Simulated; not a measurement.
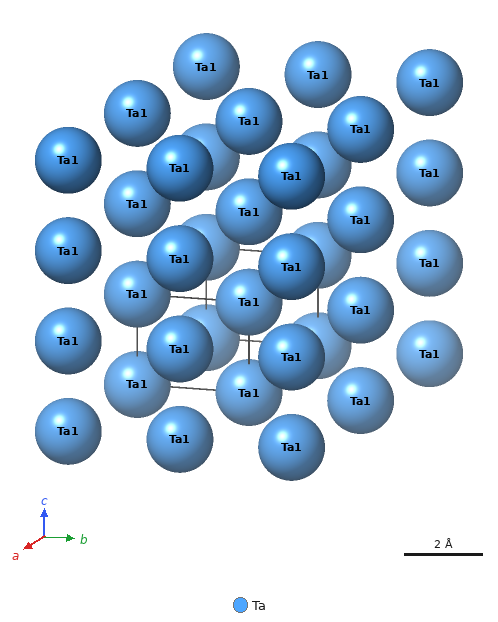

The input geometry (spheres-only view of the cell of the calculation, repeated 2 × 2 × 3, seen at an oblique angle; atoms are numbered from 1 in the order of the input). An atom can appear more than once, as a periodic image.

# Run report: Ta, geometry relaxation

The run: geometry relaxation of Ta (P6/mmm, 1 atom in the cell). Method and program: DFT PBE, scalar-relativistic, plane waves, PAW, no spin polarisation.

The structure was made by a generator, so it may or may not be a known phase. Figures and captions count atoms from 1; the log counts them from 0 in places.

## Input
```yaml
crystal:
  lattice:
    - [2.899551589, 0.0, 0.0]
    - [-1.4497757945, 2.5110853356, 0.0]
    - [0.0, 0.0, 2.7334670716]
  atoms:
    - { symbol: Ta, position: [0.0, 0.0, 0.0] }
basis:
  ecutwfc: 420
kpoints:
  mp_grid: { grid: [24, 24, 20] }
hamiltonian:
  xc: pbe
scf:
  occupations: { method: gaussian, width: 0.1 }
output:
  forces: true
  stress: true
  eigenvalues: true
  write_density: true
  write_potential: true
  elf: true
  volumetric_format: npy
relax:
  adjacent_minimum: "off"
  f_tol: 0.01
  max_steps: 80
  cell: { stress_tol: 0.05 }
```

Run as:
```bash
dft run input.yaml --threads 1 --pin off --max-ram 2560MiB --backend cpu --events-out ev --progress --plain --runs-dir out
```

## Output
```
Engine: dft, aarch64-unknown-linux-gnu
Pseudopotentials: kind: paw
Pseudopotential: Ta, paw, valence charge 13, recommended cutoff 420 eV (normal), Ta.paw
Functional definition: PBE
  parameter kappa = 0.804
  parameter beta = 0.06672455060314922
  exchange = pbe_x(kappa = kappa, mu = beta*pi^2/3)
  correlation = pbe_c(beta = beta)
Crystal: 1 atoms, lattice volume = 19.902 Å³
Basis set: ecut = 420 eV, 405 PW (Γ), exchange–correlation on 40×40×40 points (8 copies of the dense FFT grid, shifted against one another)
Bands: 11, of which v1, the nominal top of the filled ones, is band 7 counted from 1 (6 counted from 0)
Symmetry: 24 space group operations
Space group: P6/mmm (ITA 191), of the structure as read, at distance tolerance 2.7e-5 Å
k-points: 671 of 11520
Non-local potential: Ta, projectors of the file, l = 0: 3, l = 1: 2, l = 2: 2, l = 3: 1
PAW form: soft (Blöchl's): semilocal exchange-correlation on the pseudo side does not see the compensation charge
PAW one-centre angular grid: Ta, 590 points (default); XC on 64 Gauss nodes
Initial density: superposition of atomic densities (neutral atoms: chi_scale 0, normalization atom), corrected by the library's trained network
Initial wavefunctions: pseudopotential atomic-orbital guess
Functional: x = pbe(κ = 0.804, μ = 0.2195149727645171), c = pbe(β = 0.06672455060314922)
SCF iter   1: F=—  HF=-9931.561197 eV  |F-HF|=—  |Δ(HF+E_count)|=         —  Δρ=6.61e-3  dr2=4.83e-3  ethr=1.77e-3  ⟨swp⟩=5.1  Hψ=41391  notcnv=0
preconditioner: auto → none  [metal: Δε(μ)=0.003 eV  Ē_g=7.445 eV  σ=0.100 eV  W_gap=0.02  n_scr=8 (ndim 8)  ℏωp=18.6 eV  f_vac=0.000  D(μ)=1.13/eV (n_scr^D=8)  sad-step TF]
SCF iter   2: F=—  HF=-9931.560500 eV  |F-HF|=—  |Δ(HF+E_count)|=   6.98e-4  Δρ=3.79e-3  dr2=1.55e-3  ethr=3.72e-5  ⟨swp⟩=1.2  Hψ=12923  notcnv=0
SCF iter   3: F=—  HF=-9931.560415 eV  |F-HF|=—  |Δ(HF+E_count)|=   8.50e-5  Δρ=2.85e-4  dr2=9.74e-6  ethr=1.19e-5  ⟨swp⟩=1.1  Hψ=7330  notcnv=0
SCF iter   4: F=—  HF=-9931.560414 eV  |F-HF|=—  |Δ(HF+E_count)|=   3.28e-7  Δρ=9.68e-5  dr2=5.71e-7  ethr=7.49e-8  ⟨swp⟩=2.7  Hψ=10753  notcnv=0
iter 5 did not close the SCF: its close was put off for the readings that it lacked (scf_convergence_deferred on its scf_iter line)
SCF iter   5: F=-9931.560414 eV  HF=-9931.560414 eV  |F-HF|=5.31e-8  |Δ(HF+E_count)|=   1.58e-7  Δρ=1.86e-5  dr2=6.58e-8  ethr=4.39e-9  ⟨swp⟩=2.1  Hψ=11360  notcnv=0
SCF iter   6: F=-9931.560414 eV  HF=-9931.560414 eV  |F-HF|=3.29e-10  |Δ(HF+E_count)|=   2.84e-8  Δρ=3.22e-6  dr2=8.29e-10  ethr=5.06e-10  ⟨swp⟩=6.9  Hψ=41776  notcnv=0
SCF 1 converged in 6 iterations: F = -9931.560414 eV  dr2 = 8.29e-10
  greatest PAW one-centre occupation: 0.999 electrons in one spin orbital (limit 2), on the Ta atom at site 0 (counted from 0), in its partial waves of l = 0
relax step   1: F+E_penalty+E_count = -9931.56041440 eV  Δ(F+E_penalty+E_count) = +0.000e0 eV  max|allowed force component| = 0.000e0 eV/Å  Δτ_max = 0.0000 Å  P = -1.100 GPa  Ω = 19.902 Å³  (6 SCF iters, dr2 threshold 1.00e-7 eV, accepted)
Crystal: 1 atoms, lattice volume = 19.385 Å³
Initial density: handed on by an earlier stage of this run
Initial wavefunctions: those handed on with the density
iter 1 solved again at ethr=3.32e-5 eV; its pass at ethr=3.10e-3 eV (dr2=4.31e-3 eV) is discarded
SCF iter   1: F=—  HF=-9931.556902 eV  |F-HF|=—  |Δ(HF+E_count)|=         —  Δρ=4.08e-3  dr2=4.33e-3  ethr=3.32e-5  ⟨swp⟩=1.0  Hψ=51530  notcnv=0
preconditioner: auto → none  [metal: Δε(μ)=0.002 eV  Ē_g=7.646 eV  σ=0.100 eV  W_gap=0.01  n_scr=8 (ndim 8)  ℏωp=18.9 eV  f_vac=0.000  D(μ)=1.05/eV (n_scr^D=8)]
SCF iter   2: F=—  HF=-9931.555454 eV  |F-HF|=—  |Δ(HF+E_count)|=   1.45e-3  Δρ=7.51e-4  dr2=4.17e-5  ethr=3.32e-5  ⟨swp⟩=2.2  Hψ=10215  notcnv=0
SCF iter   3: F=—  HF=-9931.555465 eV  |F-HF|=—  |Δ(HF+E_count)|=   1.04e-5  Δρ=3.34e-4  dr2=6.81e-6  ethr=3.20e-7  ⟨swp⟩=1.8  Hψ=9463  notcnv=0
SCF iter   4: F=-9931.555470 eV  HF=-9931.555470 eV  |F-HF|=2.38e-8  |Δ(HF+E_count)|=   5.49e-6  Δρ=2.55e-5  dr2=5.65e-8  ethr=7.69e-10  ⟨swp⟩=8.0  Hψ=52423  notcnv=0
SCF 2 converged in 4 iterations: F = -9931.555470 eV  dr2 = 5.65e-8
relax step   2: F+E_penalty+E_count = -9931.55547034 eV  Δ(F+E_penalty+E_count) = +4.944e-3 eV  max|allowed force component| = 0.000e0 eV/Å  Δτ_max = 0.0000 Å  P = +3.319 GPa  Ω = 19.385 Å³  energy of the carried Pulay correction = +1.669e-4 eV  (4 SCF iters, dr2 threshold 1.00e-7 eV, rejected (line search))
Crystal: 1 atoms, lattice volume = 19.766 Å³
iter 1 solved again at ethr=1.45e-5 eV; its pass at ethr=3.10e-3 eV (dr2=1.88e-3 eV) is discarded
SCF iter   1: F=—  HF=-9931.562309 eV  |F-HF|=—  |Δ(HF+E_count)|=         —  Δρ=2.82e-3  dr2=2.11e-3  ethr=1.45e-5  ⟨swp⟩=1.8  Hψ=51113  notcnv=0
preconditioner: auto → none  [metal: Δε(μ)=0.002 eV  Ē_g=7.501 eV  σ=0.100 eV  W_gap=0.01  n_scr=8 (ndim 8)  ℏωp=18.7 eV  f_vac=0.000  D(μ)=1.13/eV (n_scr^D=8)]
SCF iter   2: F=—  HF=-9931.561609 eV  |F-HF|=—  |Δ(HF+E_count)|=   6.99e-4  Δρ=5.20e-4  dr2=2.18e-5  ethr=1.45e-5  ⟨swp⟩=2.2  Hψ=10090  notcnv=0
SCF iter   3: F=—  HF=-9931.561617 eV  |F-HF|=—  |Δ(HF+E_count)|=   7.40e-6  Δρ=2.30e-4  dr2=3.42e-6  ethr=1.68e-7  ⟨swp⟩=2.0  Hψ=9602  notcnv=0
SCF iter   4: F=—  HF=-9931.561618 eV  |F-HF|=—  |Δ(HF+E_count)|=   1.27e-6  Δρ=2.21e-5  dr2=4.60e-8  ethr=2.63e-8  ⟨swp⟩=2.6  Hψ=10740  notcnv=0
SCF iter   5: F=—  HF=-9931.561618 eV  |F-HF|=—  |Δ(HF+E_count)|=   1.69e-8  Δρ=4.52e-6  dr2=2.01e-9  ethr=3.54e-10  ⟨swp⟩=3.0  Hψ=11805  notcnv=0
SCF iter   6: F=—  HF=-9931.561618 eV  |F-HF|=—  |Δ(HF+E_count)|=  6.77e-10  Δρ=2.53e-7  dr2=1.11e-11  ethr=1.55e-11  ⟨swp⟩=2.3  Hψ=9557  notcnv=0
SCF iter   7: F=-9931.561618 eV  HF=-9931.561618 eV  |F-HF|=5.46e-12  |Δ(HF+E_count)|=  9.09e-12  Δρ=2.59e-8  dr2=5.30e-14  ethr=1.00e-12  ⟨swp⟩=5.0  Hψ=24985  notcnv=0
SCF 3 converged in 7 iterations: F = -9931.561618 eV  dr2 = 5.30e-14
relax step   3: F+E_penalty+E_count = -9931.56161793 eV  Δ(F+E_penalty+E_count) = -1.204e-3 eV  max|allowed force component| = 0.000e0 eV/Å  Δτ_max = 0.0000 Å  P = +0.003 GPa  Ω = 19.766 Å³  energy of the carried Pulay correction = +4.406e-5 eV  (7 SCF iters, accepted)
iter 1 solved again at ethr=8.43e-9 eV; its pass at ethr=3.10e-3 eV (dr2=1.10e-6 eV) is discarded
SCF iter   1: F=—  HF=-9931.561623 eV  |F-HF|=—  |Δ(HF+E_count)|=         —  Δρ=8.50e-5  dr2=1.83e-6  ethr=8.43e-9  ⟨swp⟩=2.0  Hψ=49193  notcnv=0
preconditioner: auto → none  [metal: Δε(μ)=0.005 eV  Ē_g=7.497 eV  σ=0.100 eV  W_gap=0.03  n_scr=8 (ndim 8)  ℏωp=18.7 eV  f_vac=0.000  D(μ)=1.13/eV (n_scr^D=8)]
SCF iter   2: F=-9931.561622 eV  HF=-9931.561622 eV  |F-HF|=6.05e-9  |Δ(HF+E_count)|=   1.09e-6  Δρ=1.65e-5  dr2=1.67e-8  ethr=3.99e-10  ⟨swp⟩=5.9  Hψ=40158  notcnv=0
SCF 4 converged in 2 iterations: F = -9931.561622 eV  dr2 = 1.67e-8
relax step   4: F+E_penalty+E_count = -9931.56162238 eV  Δ(F+E_penalty+E_count) = -4.444e-6 eV  max|allowed force component| = 0.000e0 eV/Å  Δτ_max = 0.0000 Å  P = -0.004 GPa  Ω = 19.766 Å³  energy of the carried Pulay correction = +4.392e-5 eV  (2 SCF iters, dr2 threshold 5.19e-8 eV, accepted)
Initial wavefunctions: pseudopotential atomic-orbital guess (no wavefunctions were taken with the density)
iter 1 solved again at ethr=5.29e-8 eV; its pass at ethr=3.10e-3 eV (dr2=6.87e-6 eV) is discarded
SCF iter   1: F=—  HF=-9931.561582 eV  |F-HF|=—  |Δ(HF+E_count)|=         —  Δρ=2.27e-5  dr2=2.27e-8  ethr=5.29e-8  ⟨swp⟩=3.1  Hψ=62280  notcnv=0
preconditioner: auto → none  [metal: Δε(μ)=0.006 eV  Ē_g=7.497 eV  σ=0.100 eV  W_gap=0.03  n_scr=8 (ndim 8)  ℏωp=18.7 eV  f_vac=0.000  D(μ)=1.13/eV (n_scr^D=8)]
SCF iter   2: F=—  HF=-9931.561582 eV  |F-HF|=—  |Δ(HF+E_count)|=   3.46e-7  Δρ=1.11e-5  dr2=5.11e-9  ethr=1.74e-10  ⟨swp⟩=1.9  Hψ=9105  notcnv=0
SCF iter   3: F=—  HF=-9931.561582 eV  |F-HF|=—  |Δ(HF+E_count)|=   3.85e-9  Δρ=7.52e-7  dr2=6.61e-11  ethr=3.93e-11  ⟨swp⟩=2.2  Hψ=9302  notcnv=0
SCF iter   4: F=-9931.561582 eV  HF=-9931.561582 eV  |F-HF|=3.64e-12  |Δ(HF+E_count)|=  7.28e-12  Δρ=1.99e-7  dr2=3.33e-12  ethr=1.00e-12  ⟨swp⟩=6.4  Hψ=32266  notcnv=0
SCF 5 converged in 4 iterations: F = -9931.561582 eV  dr2 = 3.33e-12
relax step   5: F+E_penalty+E_count = -9931.56158183 eV  Δ(F+E_penalty+E_count) = +4.055e-5 eV  max|allowed force component| = 0.000e0 eV/Å  Δτ_max = 0.0000 Å  P = -0.007 GPa  Ω = 19.766 Å³  stress off target by 1.81e-2 GPa  SCF on the basis re-selected at this cell (its energy is not comparable with the rows above)  (4 SCF iters)
```

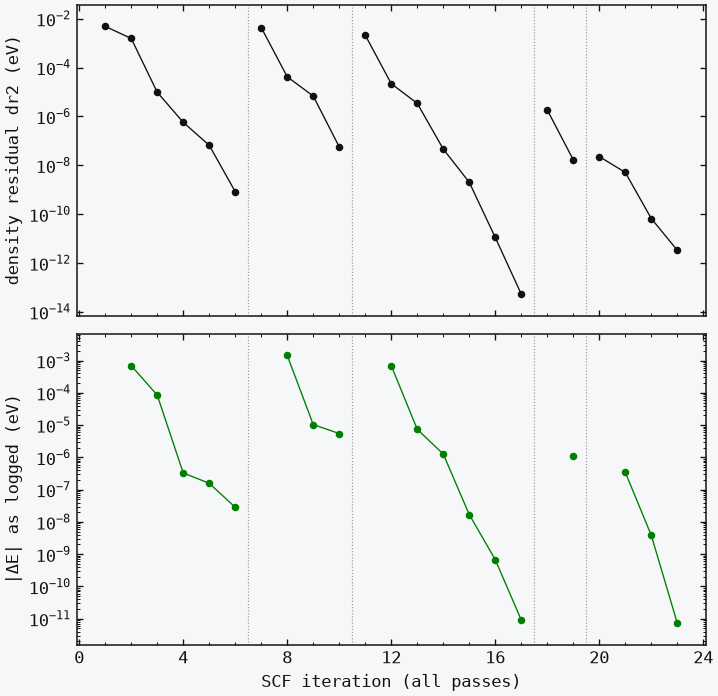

Convergence of the self-consistent field: density residual dr2 and size of the energy change against the SCF iteration. The dotted lines part the SCF passes of the relaxation: geometry steps, rejected trials and re-solves on a re-selected basis. The 5 passes take 2 to 7 iterations each, 23 in all.

```
basis re-selected at this cell: Δ(F+E_penalty+E_count) = +4.055e-5 eV, ΔP = -0.003 GPa vs the last step (what re-selecting the basis moved, of the pressure what is left beyond the Pulay correction that the steps carried, after the strain that the cell walked since its last selection, with what the two solves' SCF thresholds leave and, on support functions, any second-order correction that the steps lacked; it is no measure of the basis error at this ecutwfc). This SCF's stress stands 1.81e-2 GPa from its target on what of the cell is left free (relax.cell.stress_tol is 5.00e-2 GPa) and its largest allowed force component is 0.00e0 eV/Å (relax.f_tol is 1.00e-2 eV/Å): within both
SCF converged after 4 iterations
Free energy (F): -9931.561582 eV
Harris-Foulkes:  -9931.561582 eV  (|F-HF|=3.64e-12)
Internal energy: -9931.555919 eV  (E = F + TS)
E sigma→0 (E₀):  -9931.558751 eV
Entropy (-TS):   -0.005662 eV (-5.662 meV/atom)
Fermi energy:    17.162032 eV
--- Per-component energies (eV) ---
  E_band       = -129.089800
  E_kinetic    = 364.771534
  E_local      = -626.851266  (includes V_loc(G=0)·N_el)
  E_nonlocal   = 15.119573
  E_hartree    = 216.851859
  E_xc         = -217.733138
  E_vxc        = -203.086796  (∫ρ·V_xc dr)
  E_paw        = -8396.537020  (= ΣΔE_a)
  E_vpaw       = -112.746723  (= ΣTr[D̂ρ^β])
  E_aug_tail   = 0.000154  (compensation charges beyond the density's cutoff)
  E_ewald      = -1287.177616
  E_smearing   = -0.005662  (= −TS)
  E_closure    = -0.000000  (closes the sum)
  Σ components = -9931.561582   (vs F -9931.561582, Δ=0.00e0)
--- Forces (eV/Å), atoms counted from 1 ---
  atom   1  Ta     0.00000000     0.00000000     0.00000000
  max |Σ_I F_I| component: 1.23e-32 eV/Å
--- Stress (GPa, compression-positive) ---
       -0.018135       0.000000      -0.000000
        0.000000      -0.018135       0.000000
       -0.000000       0.000000       0.016024
  P = ⅓ Tr σ = -0.0067 GPa (-0.067 kbar)
--- Band table (eV; the first three rows and the last of 671) ---
  k-point 0: bands = ["-50.5471", "-16.5369", "-16.5369", "-16.5262", "9.2998", "14.2012", "17.6203", "17.6203", "23.1345", "23.1345", "29.4250"]
  k-point 1: bands = ["-50.5450", "-16.5577", "-16.5343", "-16.5343", "9.3741", "14.2773", "17.6387", "17.6387", "23.0126", "23.0126", "29.4679"]
  k-point 2: bands = ["-50.5388", "-16.6487", "-16.5270", "-16.5270", "9.5891", "14.5012", "17.6924", "17.6924", "22.6773", "22.6773", "29.5958"]
  k-point 670: bands = ["-50.3609", "-17.5010", "-17.1469", "-17.1469", "14.5805", "14.5805", "17.8877", "17.8877", "23.8690", "25.9983", "30.6801"]
--- Relaxed structure (4 steps of the walk, 3 accepted, 1 SCFs on fresh bases) ---
  F+E_penalty+E_count = -9931.56158183 eV   max|allowed force component| = 0.000e0 eV/Å   (the final SCF, on the basis selected at the relaxed cell)
  cell:  # Å, volume = 19.7664 Å³
    - [2.8867224911111307, 0.0, 1.923266127447598e-33]
    - [-1.4433612455555653, 2.4999750109781376, -4.857481138358733e-34]
    - [2.0721172983361645e-33, 5.180293245840411e-34, 2.7389650630718405]
  atoms:
    - { symbol: Ta, position: [0.0, 0.0, 0.0] }
```

## Trajectory as extended XYZ (Å, eV, eV/Å), 5 frames, from step=1 to step=5
```
1
Lattice="2.8996 0.0000 0.0000 -1.4498 2.5111 0.0000 0.0000 0.0000 2.7335" Properties=species:S:1:pos:R:3:forces:R:3 step=1 energy=-9931.56041 pressure_GPa=-1.10
Ta    0.0000    0.0000    0.0000    0.0000   0.0000   0.0000
1
Lattice="2.8565 0.0000 0.0000 -1.4283 2.4738 0.0000 0.0000 0.0000 2.7432" Properties=species:S:1:pos:R:3:forces:R:3 step=2 energy=-9931.55547 pressure_GPa=3.32 accepted=F
Ta    0.0000    0.0000    0.0000    0.0000   0.0000   0.0000
1
Lattice="2.8871 0.0000 0.0000 -1.4436 2.5003 0.0000 0.0000 0.0000 2.7381" Properties=species:S:1:pos:R:3:forces:R:3 step=3 energy=-9931.56162 pressure_GPa=0.00
Ta    0.0000    0.0000    0.0000    0.0000   0.0000   0.0000
1
Lattice="2.8867 0.0000 0.0000 -1.4434 2.5000 0.0000 0.0000 0.0000 2.7390" Properties=species:S:1:pos:R:3:forces:R:3 step=4 energy=-9931.56162 pressure_GPa=-0.00
Ta    0.0000    0.0000    0.0000    0.0000   0.0000   0.0000
1
Lattice="2.8867 0.0000 0.0000 -1.4434 2.5000 0.0000 0.0000 0.0000 2.7390" Properties=species:S:1:pos:R:3:forces:R:3 step=5 energy=-9931.56158 pressure_GPa=-0.01
Ta    0.0000    0.0000    0.0000    0.0000   0.0000   0.0000
```

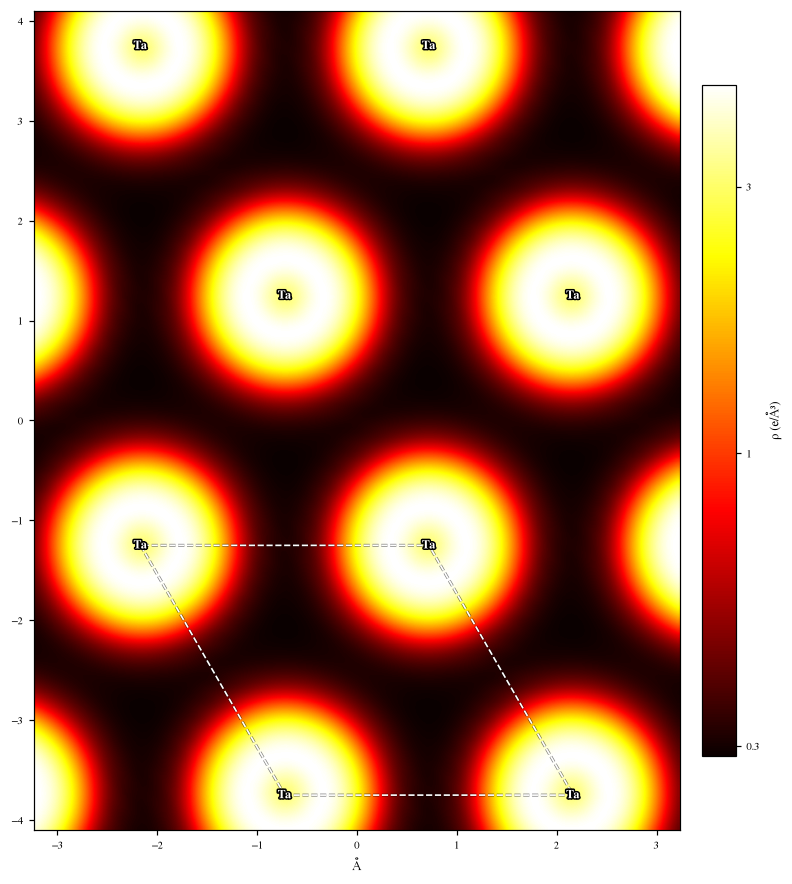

Valence pseudo-density on the (001) plane of the conventional cell. Atoms in the plane: Ta. Ta–Ta (2.89 Å): ρ is about 0.31 e/Å³ halfway. Away from the nuclei the density in this plane falls to 0.29 e/Å³ at its lowest. The fields are those of the smooth PAW valence density.

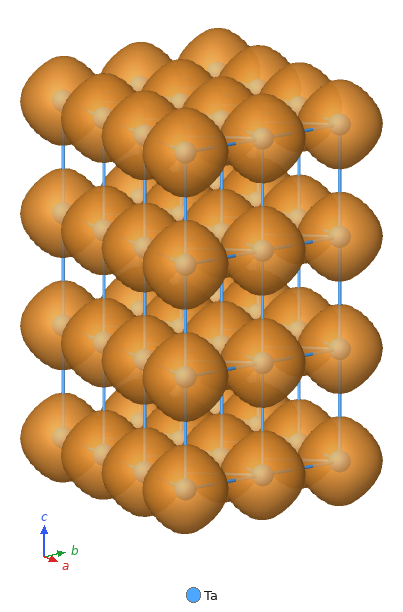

Isosurface of the valence electron density at 0.6 e/Å³ (orange), seen slightly off an axis. Sticks mark near contacts. The outline is the cell set on symmetry axes. At this value the density breaks into separate islands; it holds about 70 % of the electrons treated as valence (semicore included). It is pinched off along the Ta–Ta (2.74 Å) and Ta–Ta (2.89 Å) contacts. On the grid the lowest density along these lines, outside the cores, is 0.42 e/Å³ (Ta–Ta, 2.74 Å) and 0.31 e/Å³ (Ta–Ta, 2.89 Å).

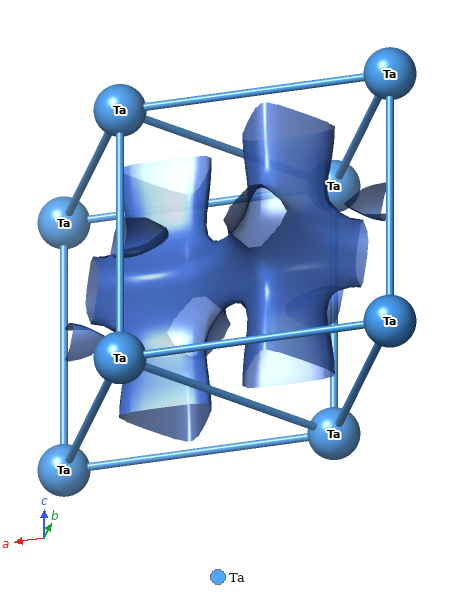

Isosurface of the electron localisation function at 0.4 (blue), seen at an oblique angle. Core shells and regions of very low density are left out. Sticks mark near contacts. The outline is the cell set on symmetry axes. Along the contacts the grid gives the following. Ta–Ta (2.74 Å): the ELF is about 0.50 at the midpoint (nearly free electrons, as in a simple metal).

## Summary

```json
{"quantity": "outcome", "value": "converged"}
{"quantity": "space group (tolerance 0.01 Å)", "value": "P6/mmm (191)"}
{"quantity": "electrons treated", "value": "13"}
{"quantity": "free energy", "value": "−9931.5616 eV"}
{"quantity": "Fermi energy", "value": "17.162 eV"}
{"quantity": "gap on the k-point mesh", "value": "none (metallic)"}
{"quantity": "pressure", "value": "−0.01 GPa"}
{"quantity": "final volume", "value": "19.77 Å³"}
{"quantity": "largest force (length of the vector) at the end", "value": "under 0.001 eV/Å"}
{"quantity": "final cell", "value": "a = 2.887 Å, b = 2.887 Å, c = 2.739 Å, α = 90.00°, β = 90.00°, γ = 120.00°"}
{"quantity": "hardware", "value": "1 thread of Arm Neoverse V2, 112 GiB of memory available, shared host"}
{"quantity": "wall time", "value": "44 s"}
{"quantity": "peak memory", "value": "0.43 GiB"}
```

Spin–orbit coupling is left out, which matters for Ta.
